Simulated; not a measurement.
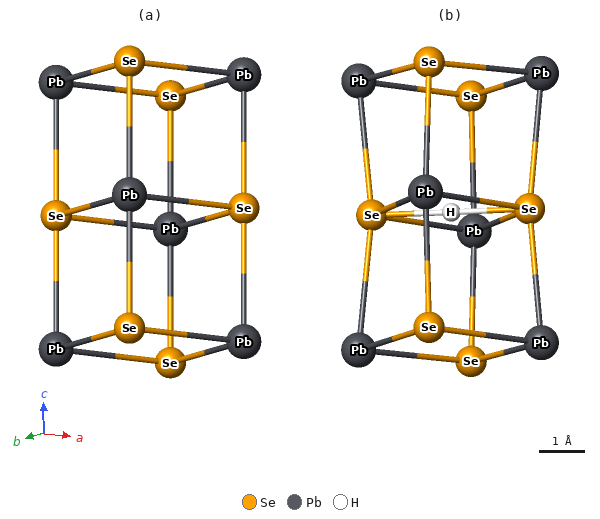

Left: perfect PbSe. Right: the same region with one point defect, after relaxing the atoms in a supercell of 64 sites. The picture is a ball-and-stick view of the atoms within 3.8 Å of one point, seen from a free direction.

Theory: DFT, PBEsol, PAW, plane waves. (plane-wave cutoff 420 eV; k-point mesh 1 × 1 × 1; mesh shifted by (0.25, 0.25, 0.25); no spin polarisation) Fermi-Dirac smearing of 0.01 eV. A uniform background neutralises the charged cell. The axes drawn are those of the host's conventional cell.

What kind of defect was made?

An extra hydrogen atom is put between the host's atoms (an interstitial).

The charge state of the cell is +1.

How does the lattice respond?

The H atom starts at a place that has, in the undisturbed host, about 2 Pb at 2.16 Å, 2 Se at 2.16 Å around it and ends with 2 Se at 1.80 to 1.83 Å. Of the host's atoms, a lead atom moves furthest from its site, by 0.42 Å.

Limits of the set-up: the cell is charged, on a uniform background, and energies carry no finite-size correction.

Run time: the PBEsol relaxation behind this (65 atoms in its input) took 7.8 s of wall time on one NVIDIA GB200 GPU, with 8 threads of Arm Neoverse V2. The machine was shared, and the program was a development build.
